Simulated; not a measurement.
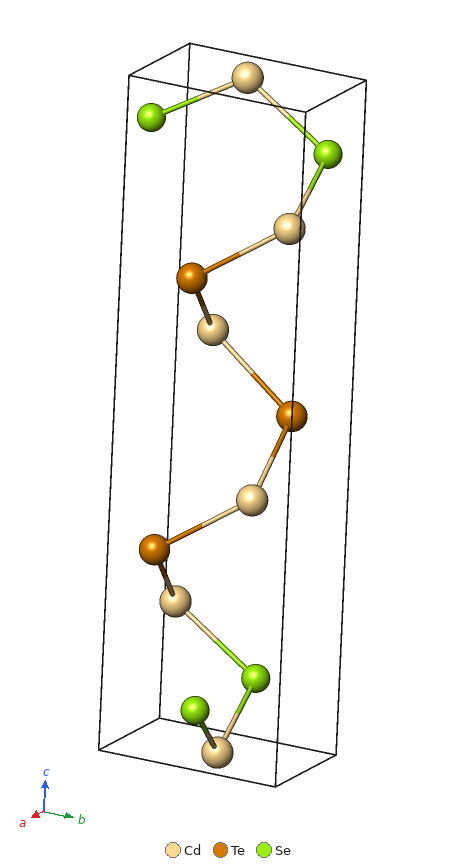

View slightly off an axis, drawn as a ball-and-stick model. Lines trace the edges of the cell (the run's own, in a reduced setting).

```yaml
crystal:
  lattice:
    - [0.00000, -4.56724, 0.00000]
    - [4.56724, 0.00000, 0.00000]
    - [-2.28362, 2.28362, 16.06417]
  atoms:
    - { symbol: Cd, position: [0.90887, 0.90887, 0.81774] }
    - { symbol: Cd, position: [0.50000, 0.50000, 0.00000] }
    - { symbol: Cd, position: [0.09113, 0.09113, 0.18226] }
    - { symbol: Cd, position: [0.69693, 0.69693, 0.39386] }
    - { symbol: Cd, position: [0.30307, 0.30307, 0.60614] }
    - { symbol: Te, position: [0.64402, 0.14402, 0.28804] }
    - { symbol: Te, position: [0.25000, 0.75000, 0.50000] }
    - { symbol: Te, position: [0.85598, 0.35598, 0.71196] }
    - { symbol: Se, position: [0.45459, 0.95459, 0.90918] }
    - { symbol: Se, position: [0.04541, 0.54541, 0.09082] }
```

Computational set-up: DFT r2SCAN, scalar-relativistic, plane waves, PAW, a basis cut at 500 eV, k-points about 0.16 Å⁻¹ apart, Gaussian smearing of 0.02 eV, no spin polarisation.

Q: What does a Bader analysis give?

A: Cd +0.62 to +0.83 e; Te -0.62 e; Se -0.83 e.

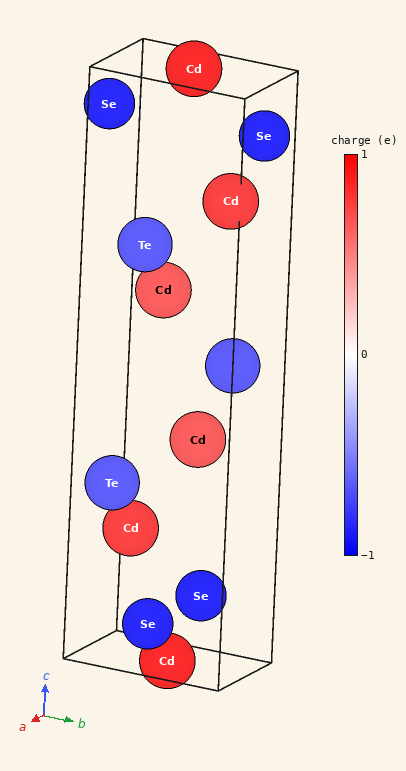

The atoms coloured by those charges.

Provenance: a structure type filled with these elements by a generator (whether the compound takes this form wasn't checked). Earlier steps of the study, as a rule a relaxation of our own, may have changed the cell and positions, so they can lie some per cent off the listed ones. It was run through an electronic-structure code as a DFT input.

Time and hardware: the r2SCAN single point behind this (10 atoms in its input) needed 14 min of wall time on 4 threads of Intel Xeon Platinum 8488C (Sapphire Rapids), with a peak memory of 7 GiB. Command: `dft run input.yaml --threads 4 --pin off --max-ram 8192MiB --backend cpu --events-out ev --progress --plain --runs-dir out`. The host was shared, and the program was a development build.
